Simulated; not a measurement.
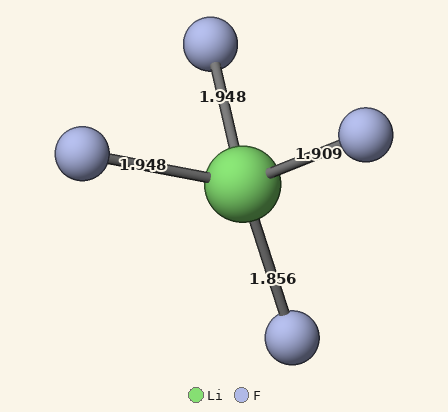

The surroundings of site Li1 (at 0.854, 0.354, 0.194) in LiF in space group I4cm, with bond lengths in Å.

Source of the atomic positions: the end point of a relaxation at fixed volume with the program, DFT PBE, scalar-relativistic, plane waves, PAW; the starting structure was generated, so it need not be a known form of this composition.

```
CELL_PARAMETERS angstrom
6.24175 0.00000 0.00000
0.00000 6.24175 0.00000
0.00000 0.00000 4.91868
ATOMIC_POSITIONS crystal
Li 0.85354 0.35354 0.19397
Li 0.14646 0.64646 0.19397
Li 0.14646 0.35354 0.69397
Li 0.85354 0.64646 0.69397
F 0.15274 0.34726 0.30603
F 0.84726 0.65274 0.30603
F 0.84726 0.34726 0.80603
F 0.15274 0.65274 0.80603
Li 0.35354 0.85354 0.69397
Li 0.64646 0.14646 0.69397
Li 0.64646 0.85354 0.19397
Li 0.35354 0.14646 0.19397
F 0.65274 0.84726 0.80603
F 0.34726 0.15274 0.80603
F 0.34726 0.84726 0.30603
F 0.65274 0.15274 0.30603
```

Bond valence s = exp((R0 − d)/b), R0 fitted to published crystal structures with b = 0.37 Å; R0 in Å: Li+–F 1.348.

**Calculate the bond-valence sum of Li1 from the bonds drawn.**

1 × 0.253 + 1 × 0.220 + 2 × 0.198 = 0.87 v.u., against a formal valence of 1: underbonded (bonds long for this ion) by 0.13.

**And over the whole structure?**

```tsv
site	x, y, z	formal valence	bond-valence sum	difference
Li1	0.854, 0.354, 0.194	+1	0.89	-0.11
F1	0.153, 0.347, 0.306	−1	0.89	-0.11
```

These sums include all anions within 5 Å. The global instability index (root mean square of the differences over all atoms) is 0.11 v.u.: moderate strain, common in real structures. Cells relaxed with PBE tend to have slightly long bonds, which would lower such sums; a cell held at other lengths needn't follow.

The PBE fixed-volume relaxation behind this (8 atoms in its input) took 24 s of wall time on one thread of Arm Neoverse V1, with a peak memory of 0.34 GiB. The command was `dft run input.yaml --threads 1 --pin off --max-ram 2560MiB --backend cpu --events-out ev --progress --plain --runs-dir out`. The host was shared, and the program was a development build.
